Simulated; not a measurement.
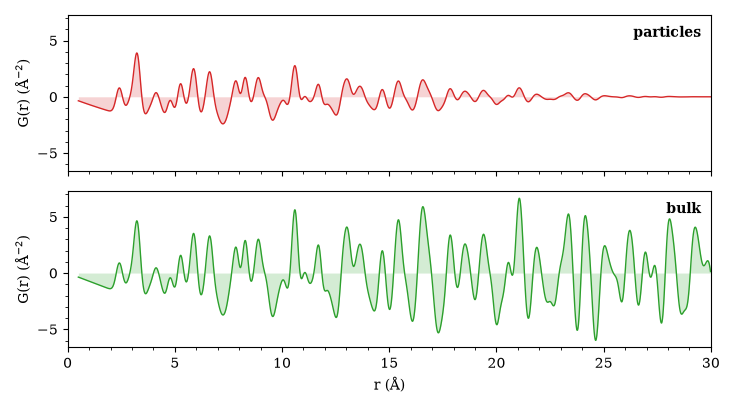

Computed X-ray G(r), with each pair weighted by the product of the atomic numbers (X-ray weights at Q = 0) and a uniform peak width σ = 0.15 Å, for spherical particles of YbGe₂Ru₂ with the bulk structure: the bulk G(r) is multiplied by the envelope of a sphere of diameter D, 1 − 3r/2D + r³/2D³, with no surface relaxation. The number density is 0.0575 atoms per Å³. Basis of the simulation: coordinates from a relaxation (final pressure about 2.4 GPa) with DFT, PAW plane waves, r2scan; the starting structure was generated, so it need not be a known form of this composition.

### How large are the particles?

About 30 Å (3.0 nm): the signal is half of the bulk amplitude at r ≈ 10.4 Å and vanishes at r = D, fading from view somewhat earlier.

### Roughly how many atoms does one particle hold?

About 810 (number density 0.0575 Å⁻³ times πD³/6).

Cost: the run behind this (5 atoms in its input) took 2.8 min of wall time on 2 threads of Arm Neoverse N1, with a peak memory of 0.81 GiB. The host was shared, and the program was a development build.
